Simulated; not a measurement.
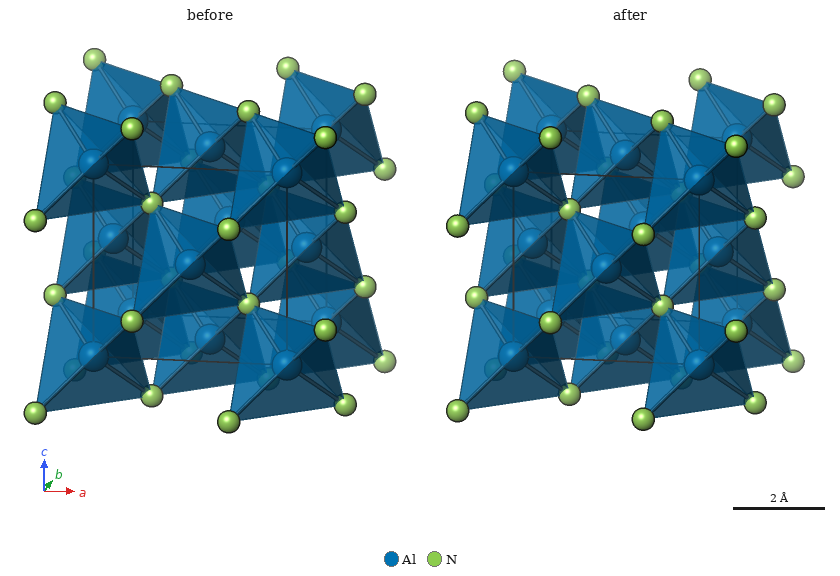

Left: a crystal of AlN (built on the zincblende type) at its r2SCAN-relaxed geometry. Right: the same structure after one change, at the same scale. A polyhedral model of the conventional cell (4 times the calculation's cell), seen slightly off an axis. Lengths and directions refer to the drawn axes.

Level of theory: DFT, HSE06, plane waves, PAW. Settings: plane-wave cutoff 420 eV; k-point mesh 8 × 8 × 8; occupations fixed; no spin polarisation.

Q: What distinguishes the right structure from the left one?

A: All lengths are scaled by −4.0 % (volume −11.5 %). The atoms were relaxed with r2SCAN under that strain, and this is a single point on that geometry.

Q: How do the computed properties respond?

A: It costs 105 meV per atom. The pressure goes from −0.6 to 31.7 GPa. All forces vanish by symmetry. Among the bonded contacts that change: Al–N 1.892 → 1.816 Å. The space group stays F-43m (No. 216).

Cost: of two timed runs behind this (HSE06 single point; inputs of 2 atoms), the shorter took 14 s of wall time and the longer 17 s, on one NVIDIA H100 GPU, with 2 threads of AMD EPYC 7R13 (Zen 3). The hosts were shared, and the program was a development build.
